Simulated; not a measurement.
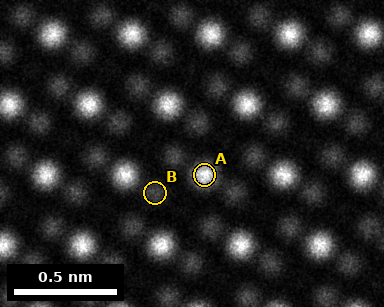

Z-contrast image of NaLuSe2 (R-3m, No. 166) along [211]. The image is simulated as a sum over atoms of Z^1.7, blurred by a 0.96 Å probe (no channelling). The probe carries 15 % of its weight in a tail 2.5 times as wide. Shot noise was added. Structure used: the end point of a relaxation with DFT PBEsol, scalar-relativistic, plane waves, PAW; the starting structure was generated, so it need not be a known form of this composition.

```yaml
crystal:
  lattice:
    - [4.00707, 0.00000, 0.00000]
    - [-2.00353, 3.47022, 0.00000]
    - [0.00000, 0.00000, 20.69960]
  atoms:
    - { symbol: Na, position: [0.66667, 0.33333, 0.83333] }
    - { symbol: Lu, position: [0.00000, 0.00000, 0.00000] }
    - { symbol: Se, position: [0.33333, 0.66667, 0.92446] }
    - { symbol: Se, position: [0.00000, 0.00000, 0.74221] }
    - { symbol: Na, position: [0.33333, 0.66667, 0.16667] }
    - { symbol: Lu, position: [0.66667, 0.33333, 0.33333] }
    - { symbol: Se, position: [0.00000, 0.00000, 0.25779] }
    - { symbol: Se, position: [0.66667, 0.33333, 0.07554] }
    - { symbol: Na, position: [0.00000, 0.00000, 0.50000] }
    - { symbol: Lu, position: [0.33333, 0.66667, 0.66667] }
    - { symbol: Se, position: [0.66667, 0.33333, 0.59112] }
    - { symbol: Se, position: [0.33333, 0.66667, 0.40888] }
```

### Which atoms make up the marked columns?

A: Lu (1 Lu per 7.28 Å along the beam; the brightest kind). B: Se (1 Se per 7.28 Å along the beam; about 30 % of the brightest peak). Brightness is counted from the darkest point of the image.

Cost: the PBEsol cell relaxation behind this (4 atoms in its input) needed 1.7 min of wall time on 4 threads (processor not recorded). The program was a development build.
